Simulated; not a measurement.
Mo (Fddd, No. 70): the geometry given to an electronic-structure calculation, possibly off equilibrium; the starting structure was generated, so it need not be a known form of this composition.

```
CELL_PARAMETERS angstrom
2.65297 0.00000 0.00000
0.00000 5.42504 0.00000
0.00000 0.00000 8.93612
ATOMIC_POSITIONS crystal
Mo 0.25000 0.25000 0.75000
Mo 0.50000 0.00000 0.00000
Mo 0.25000 0.75000 0.25000
Mo 0.50000 0.50000 0.50000
Mo 0.75000 0.25000 0.25000
Mo 0.00000 0.00000 0.50000
Mo 0.75000 0.75000 0.75000
Mo 0.00000 0.50000 0.00000
```

What will a Z-contrast image along [010] show? Simulation: incoherent imaging, intensity Z^1.8 per atom, probe width 0.87 Å, thin sample. Shot noise and a slight drift were added.

The columns repeat on a centred rectangular net of 1.33 × 4.47 Å (plane group c2mm). All columns are alike (Mo). The shortest distance between visible columns is 1.33 Å in projection. Along the beam the structure repeats every 5.43 Å (by the cell; the image doesn't show it).

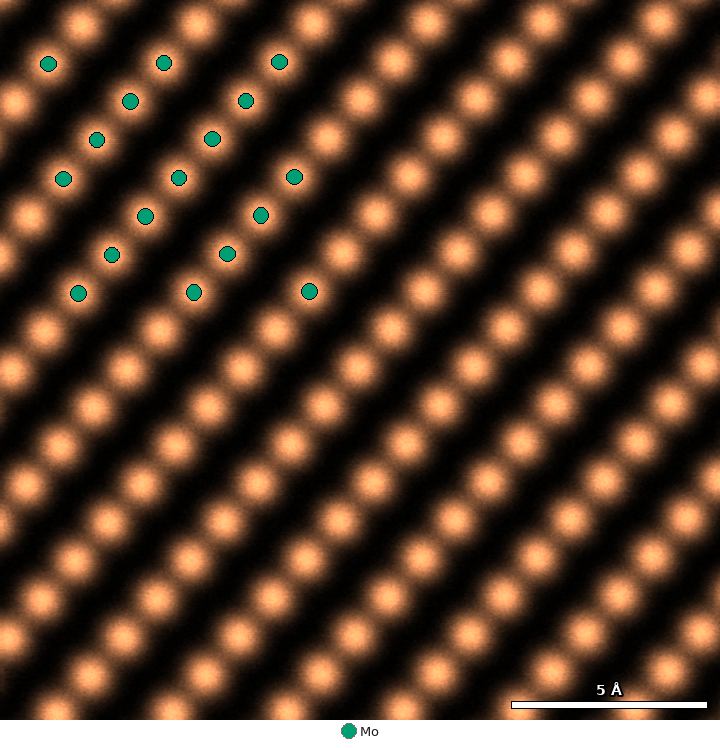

The simulated image, with the columns of the model marked in one corner.

The run behind this (2 atoms in its input) needed 58 s on one thread of Intel Xeon Platinum 8259CL (Skylake/Cascade Lake). Command: `dft run input.yaml --threads 1 --pin off --max-ram 3584MiB --backend cpu --events-out ev --progress --plain --runs-dir out`. The host was shared, and the program was a development build.
